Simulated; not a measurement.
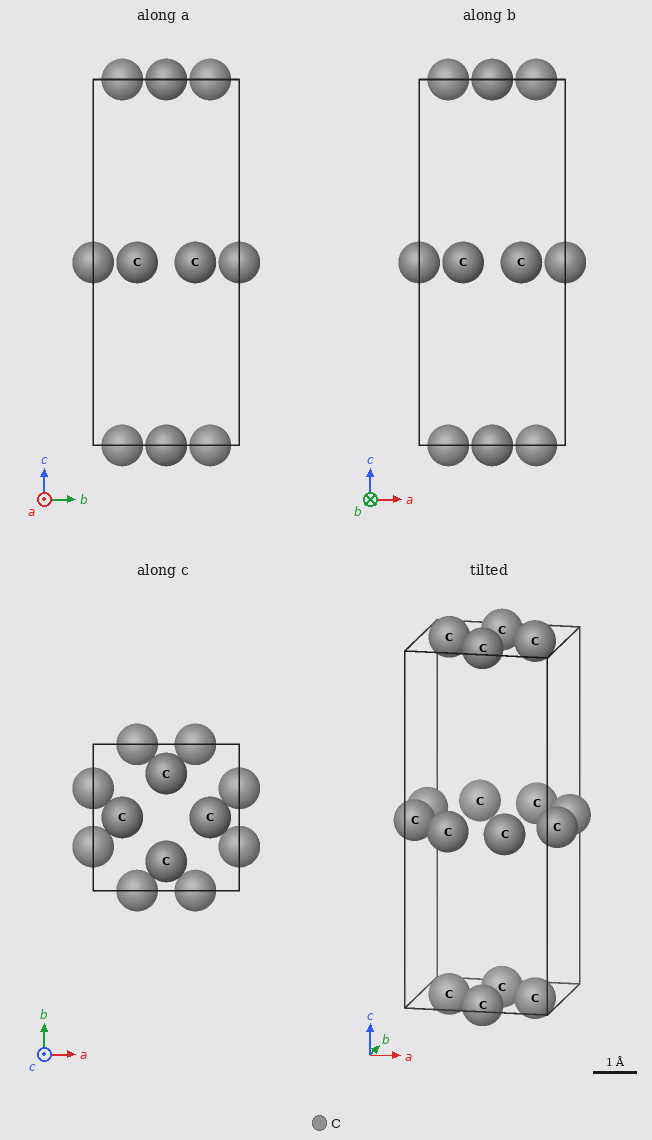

The crystal in a spheres-only representation, seen along the a axis, along the b axis, along the c axis and slightly off an axis. Atoms at the boundary of the conventional unit cell (the box) are drawn once for each face, edge or corner they touch.

Lattice parameters: a = 3.4446 Å, b = 3.4446 Å, c = 8.6201 Å, α = 90.000°, β = 90.000°, γ = 90.000°.

**Give the structure in the form of a CIF in P1 with every atom of the cell, with free fractional coordinates to two decimals.**

```cif
data_structure
_symmetry_space_group_name_H-M 'P 1'
_symmetry_Int_Tables_number 1
_cell_length_a 3.4446
_cell_length_b 3.4446
_cell_length_c 8.6201
_cell_angle_alpha 90.000
_cell_angle_beta 90.000
_cell_angle_gamma 90.000
_cell_volume 102.28
loop_
_atom_site_label
_atom_site_type_symbol
_atom_site_fract_x
_atom_site_fract_y
_atom_site_fract_z
_atom_site_occupancy
C1 C 0.20 0.50 0.00 1
C2 C 0.50 0.80 0.00 1
C3 C 0.50 0.20 0.00 1
C4 C 0.80 0.50 0.00 1
C5 C 0.70 0.00 0.50 1
C6 C 0.00 0.30 0.50 1
C7 C 0.00 0.70 0.50 1
C8 C 0.30 0.00 0.50 1
```

Starting structure: a structure type filled with this element by a generator (whether the element takes this form wasn't checked). A relaxation with DFT PBE, scalar-relativistic, plane waves, PAW gave the geometry drawn.

Cost: the PBE cell relaxation behind this (4 atoms in its input) took 50 s of wall time on one thread of Arm Neoverse V1, with a peak memory of 0.57 GiB. Launch command: `dft run input.yaml --threads 1 --pin off --max-ram 2560MiB --backend cpu --events-out ev --progress --plain --runs-dir out`. The host was shared, and the program was a development build.
